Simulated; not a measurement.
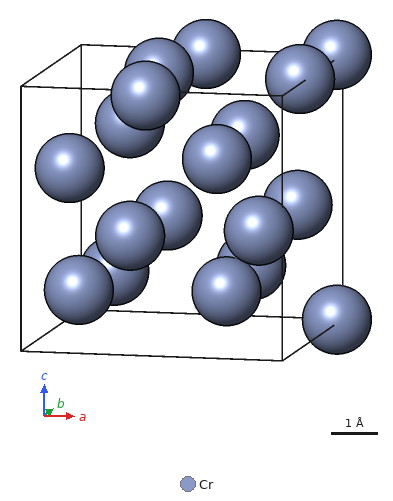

Starting frame of a dynamics run of a 16-atom cell of Cr. It starts from the last geometry of an earlier run, with fresh velocities. Style: spheres-only. Shown: the simulation cell, slightly off an axis.

All numbers below come from an electronic-structure code, DFT PBEsol, scalar-relativistic, plane waves, PAW.

The input:
```yaml
crystal:
  lattice:
    - [5.854443, 0.0, 0.0]
    - [0.0, 5.854443, 0.0]
    - [0.0, 0.0, 5.854443]
  atoms:
    - { symbol: Cr, position: [-0.01808613, -0.02016536, 0.00095075] }
    - { symbol: Cr, position: [0.47687289, -0.00092348, -0.01746753] }
    - { symbol: Cr, position: [-0.04699267, 0.4963041, -0.01576085] }
    - { symbol: Cr, position: [-0.09231986, 0.00909246, 0.48654771] }
    - { symbol: Cr, position: [0.16428869, 0.24771494, 0.19868884] }
    - { symbol: Cr, position: [0.40487496, 0.53179534, -0.01706394] }
    - { symbol: Cr, position: [0.41269419, 0.02162218, 0.44764617] }
    - { symbol: Cr, position: [0.73828189, 0.20800959, 0.22046711] }
    - { symbol: Cr, position: [-0.07118351, 0.55947518, 0.4987291] }
    - { symbol: Cr, position: [0.1811765, 0.76062465, 0.1909806] }
    - { symbol: Cr, position: [0.13694828, 0.21365571, 0.66294489] }
    - { symbol: Cr, position: [0.45233148, 0.47046835, 0.45483802] }
    - { symbol: Cr, position: [0.69788572, 0.79065402, 0.22482102] }
    - { symbol: Cr, position: [0.68460127, 0.28207169, 0.70606505] }
    - { symbol: Cr, position: [0.22961606, 0.80902086, 0.74204497] }
    - { symbol: Cr, position: [0.67462085, 0.78285853, 0.71811928] }
basis:
  ecutwfc: 420.0
kpoints:
  mp_grid: { grid: [2, 2, 2] }
hamiltonian:
  xc: pbesol
scf:
  occupations: { method: fermi_dirac, width: 0.24 }
  lower_state_search: "off"
md:
  timestep: 3
  n_steps: 130
  ensemble: npt_langevin
  temperature: 1960.0
  initial_velocities: maxwell_boltzmann
  seed: 694713
  friction: 0.01
  pressure: 5.0
  fix_cell: [shape]
```

Command:
```bash
dft run input.yaml --threads 2 --pin off --max-ram 5120MiB --backend cpu --events-out ev --progress --plain --runs-dir out
```

**Predict how the run goes.**

Over the second half the temperature averages 1773 K (spread ±253 K). The pressure hasn't settled at its target of 5.0 GPa. The potential energy in the second half lies on average 245 meV per atom below the first frame. The mean pressure there is 9.2 GPa. The volume ends −8.0 % from the start. Root-mean-square distances from the starting positions over the second half, with the common drift of all atoms taken out: Cr 0.33 Å. That is small against the typical shortest distance between atoms in the first frame, about 2.3 Å: the atoms vibrate about their sites and the arrangement holds.

Along the run (each row but the first and the last is the mean over the interval that it begins):

| time (fs) | potential energy (meV/atom) | T (K) | p (GPa) |
| --- | --- | --- | --- |
| 0.0 | 0.0 | 1838 | -8.3 |
| 63.0 | -145.1 | 2394 | 3.7 |
| 126.0 | -164.3 | 1929 | 13.9 |
| 189.0 | -238.1 | 1909 | 14.1 |
| 252.0 | -259.4 | 1631 | 9.4 |
| 315.0 | -234.7 | 1819 | 6.4 |
| 378.0 | -232.7 | 1847 | 3.0 |

The paths of the atoms:

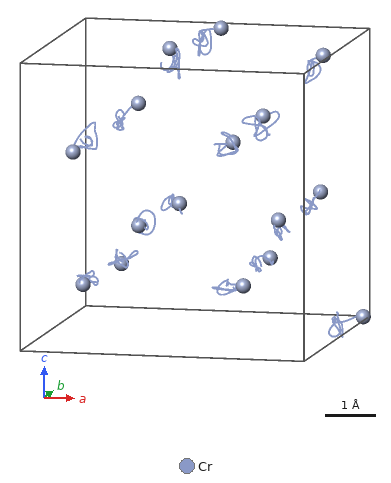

Limits of the set-up: the k-point mesh may be coarse for a cell with partly filled bands.

Cost: the PBEsol dynamics run behind this (16 atoms in its input) took 14 min on 2 threads of Arm Neoverse V2. The host was shared, and the program was a development build.
